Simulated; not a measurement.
# Run report: SnO2, band-structure calculation (part 2 of 2)

SnO2 (Immm, 3 atoms in the cell); DFT, HSE06, plane waves, PAW, no spin polarisation; cutoff 420 eV, 6×6×6 k-mesh, fixed occupations. The structure was built on a prototype by a generator. The geometry comes from this level: r2SCAN (a point of a series of strains). It belongs to a series of runs on one base structure; here: shear_xy strain -1.7%.

Output, continued
```
  k-point 2: bands = ["-11.9062", "-11.4033", "-11.4026", "-11.2361", "-11.2311", "-9.4770", "-6.9286", "5.0717", "6.9764", "7.1056", "7.1142", "8.5744", "8.5857", "16.5203", "19.8938", "21.8263", "22.0692"]
  k-point 45: bands = ["-12.1318", "-11.3267", "-11.2807", "-11.2723", "-11.2018", "-8.9121", "-6.4108", "1.8241", "4.6689", "4.8000", "10.4686", "10.5097", "10.5575", "15.5673", "19.6737", "22.4719", "25.1045"]
```

File bands.tsv
```
# k_distance	band_0	band_1	band_2	band_3	band_4	band_5	band_6	band_7	band_8	band_9	band_10	band_11	band_12	band_13	band_14	band_15	band_16
# fermi_ev = 10.679053
# lock_threshold_ev = 1e-6
# [0, 0, 0] at k_distance = 0.000000
# [0.5, 0, 0.5] at k_distance = 1.240168
# [0.625, 0.25, 0.625] at k_distance = 1.678611
# [0.375, 0.375, 0.75] at k_distance = 2.433777
# [0.5, 0.5, 0.5] at k_distance = 3.195292
# [0.5, 0.25, 0.75] at k_distance = 4.072177
# [0.25, -0.5, -0.25] at k_distance = 6.042913
# levels_relative_to = fermi_ev
# free_energy_ev = -7161.849434
# largest_residual_norms_ev = 1.742e-4 1.468e-4 1.330e-4 1.217e-4 2.463e-4 2.614e-4 2.262e-4 6.894e-4 6.731e-4 9.699e-4 9.995e-4 1.328e-3 7.809e-4 6.959e-4 1.489e-3 9.392e-4 1.031e-3
0.000000	-22.140914	-22.137761	-22.136664	-21.925398	-21.925238	-21.431766	-17.334815	-3.221022	-3.170135	-3.111115	-1.518921	-1.464647	-1.410378	1.711426	8.638425	8.823163	9.001934
1.240168	-22.811240	-22.006343	-21.956186	-21.955533	-21.879666	-19.590955	-17.086628	-8.854665	-5.945616	-5.945381	-0.192774	-0.190254	-0.122391	4.885717	8.988095	11.794706	14.541184
1.678611	-22.657388	-22.247370	-21.980729	-21.977856	-21.902914	-18.896678	-17.854474	-8.512779	-5.621194	-5.383938	-1.570009	-0.763880	-0.167836	5.950090	10.616552	11.224736	13.215065
2.433777	-22.648490	-22.267759	-21.977463	-21.975027	-21.905070	-18.870441	-17.852019	-8.523114	-5.609930	-5.433428	-1.619844	-0.758516	-0.157017	5.994159	10.663530	11.216003	13.297980
3.195292	-22.730010	-22.074666	-22.073968	-21.900530	-21.893527	-19.194945	-18.288931	-6.140360	-4.170518	-3.682685	-3.664918	-2.323488	-2.308928	6.678459	9.829775	12.338943	12.567996
4.072177	-22.484132	-22.483726	-21.973727	-21.955330	-21.910302	-18.338762	-18.337358	-8.581069	-6.508081	-3.380686	-3.379024	-0.333654	0.022781	6.258826	10.800743	11.729385	11.736873
6.042913	-22.484132	-22.483726	-21.973727	-21.955330	-21.910302	-18.338762	-18.337358	-8.581069	-6.508081	-3.380686	-3.379024	-0.333654	0.022781	6.258826	10.800743	11.729385	11.736873
```

File rho_z.tsv
```
# z_ang	rho[e/angstrom^3]
# format = dft-planar-average/11
# lattice	-0.021281123	2.533466970	2.533466970
# lattice	2.533466970	-0.021281123	2.533466970
# lattice	2.512185848	2.512185848	0.000000000
# sites	3
# site	50	0.000000000	0.000000000	0.000000000
# site	8	1.256092924	1.256092924	1.269064992
# site	8	3.768278772	3.768278772	3.797868949
0.000000	1.361029e0
0.148032	1.314947e0
0.296064	1.204391e0
0.444096	1.083029e0
0.592128	9.829752e-1
0.740160	9.018122e-1
0.888192	8.200925e-1
1.036224	7.215717e-1
1.184256	6.029188e-1
1.332288	4.765577e-1
1.480320	3.677886e-1
1.628352	2.991905e-1
1.776384	2.768540e-1
1.924416	2.991905e-1
2.072448	3.677886e-1
2.220480	4.765577e-1
2.368512	6.029188e-1
2.516544	7.215717e-1
2.664575	8.200925e-1
2.812607	9.018122e-1
2.960639	9.829752e-1
3.108671	1.083029e0
3.256703	1.204391e0
3.404735	1.314947e0
```

File v_z.tsv
```
# z_ang	v_es[eV]	v_tot[eV]
# format = dft-planar-average/11
# xc	hse06
# density_cutoff_ev	1680
# datasets	Sn=:simpson_from_first_knot:soft:fock:shift=0	O=:simpson_from_first_knot:soft:fock:shift=0
# lattice	-0.021281123	2.533466970	2.533466970
# lattice	2.533466970	-0.021281123	2.533466970
# lattice	2.512185848	2.512185848	0.000000000
# sites	3
# site	50	0.000000000	0.000000000	0.000000000
# site	8	1.256092924	1.256092924	1.269064992
# site	8	3.768278772	3.768278772	3.797868949
0.000000	1.080881e1	-1.192637e0
0.148032	9.987798e0	-1.941041e0
0.296064	8.211484e0	-3.495524e0
0.444096	6.313696e0	-5.018118e0
0.592128	4.794666e0	-6.029019e0
0.740160	4.113870e0	-6.136304e0
0.888192	4.545070e0	-5.101761e0
1.036224	6.014625e0	-3.055344e0
1.184256	8.111263e0	-5.633846e-1
1.332288	1.028050e1	1.907607e0
1.480320	1.218267e1	4.215064e0
1.628352	1.373200e1	6.090814e0
1.776384	1.443431e1	6.885577e0
1.924416	1.373200e1	6.090814e0
2.072448	1.218267e1	4.215064e0
2.220480	1.028050e1	1.907607e0
2.368512	8.111263e0	-5.633846e-1
2.516544	6.014625e0	-3.055344e0
2.664575	4.545070e0	-5.101761e0
2.812607	4.113870e0	-6.136304e0
2.960639	4.794666e0	-6.029019e0
3.108671	6.313696e0	-5.018118e0
3.256703	8.211484e0	-3.495524e0
3.404735	9.987798e0	-1.941041e0
```

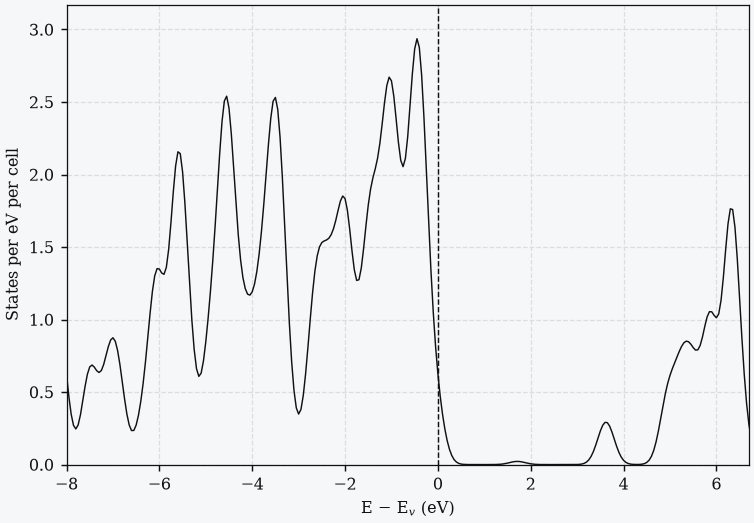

Density of states (the curve is built from the levels of the k mesh with Gaussians 0.4 eV wide, which also blur the band edges), with energies from the valence-band top. There is a gap of 1.71 eV on the k-point mesh. Small ripples come from the finite k-point mesh.

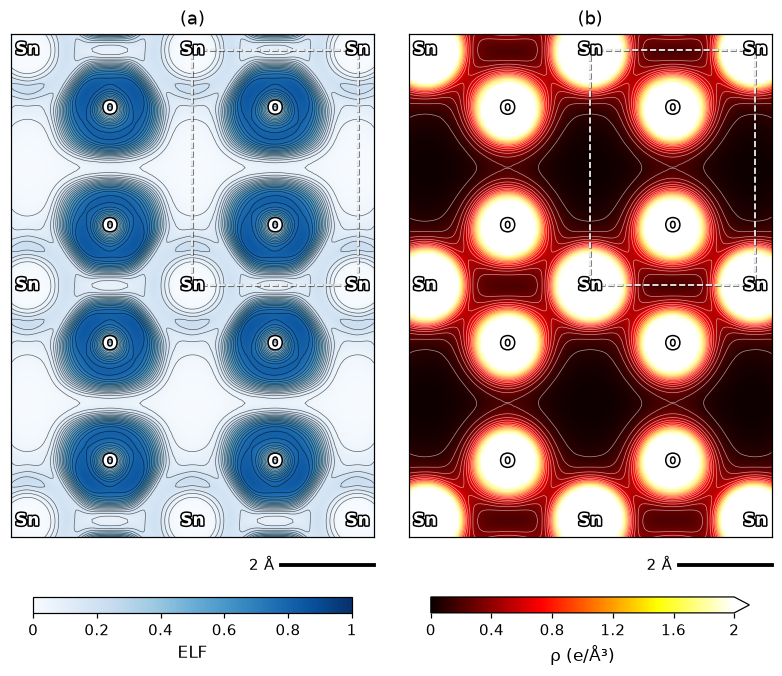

(a) electron localisation function; (b) valence pseudo-density on the (010) plane of the conventional cell. The plane passes through Sn and O nuclei. Sn–O (2.18 Å): ρ at the midpoint is about 0.51 e/Å³; the ELF is about 0.25 at the midpoint. Away from the nuclei the density in this plane falls to 0.02 e/Å³ at its lowest. The fields are those of the smooth PAW valence density.

This output came from the following input.

Input
```yaml
crystal:
  lattice:
    - [-0.0212811226, 2.5334669704, 2.5334669704]
    - [2.5334669704, -0.0212811226, 2.5334669704]
    - [2.5121858478, 2.5121858478, 0.0]
  atoms:
    - { symbol: Sn, position: [0.0, 0.0, 0.0] }
    - { symbol: O, position: [0.2504601415, 0.2504601415, 0.2495398585] }
    - { symbol: O, position: [0.7495398585, 0.7495398585, 0.7504601415] }
kpoints:
  mp_grid: { grid: [6, 6, 6] }
  band_path:
    path:
      - [0.0, 0.0, 0.0]
      - [0.5, 0.0, 0.5]
      - [0.625, 0.25, 0.625]
      - [0.375, 0.375, 0.75]
      - [0.5, 0.5, 0.5]
      - [0.5, 0.25, 0.75]
      - [0.25, -0.5, -0.25]
    npoints: 1
hamiltonian:
  xc: hse06
scf:
  occupations: { method: fixed }
  n_extra_bands: 4
output:
  forces: true
  stress: true
  eigenvalues: true
  write_density: true
  write_potential: true
  elf: true
  volumetric_format: npy
```

Launch command:
```bash
dft run input.yaml --threads 4 --pin off --max-ram 3686MiB --backend cpu --events-out ev --progress --plain --runs-dir out
```

Summary

| quantity | value |
| --- | --- |
| outcome | converged |
| space group (tolerance 0.01 Å) | Immm (71) |
| electrons treated | 26 |
| free energy | −7161.8494 eV |
| Fermi energy | 10.679 eV |
| gap on the k-point mesh | 1.71 eV |
| pressure | −2.65 GPa |
| largest force (length of the vector) | 0.012 eV/Å |
| hardware | 4 threads of an Arm (aarch64) CPU, shared host |
| wall time | 37 s (CPU time 1.9 min) |
| peak memory | 1.2 GiB |

Notes

Warnings of the run: the exchange loop's threshold is looser than advised for the stress; the SCF threshold is looser than advised for the printed stress.
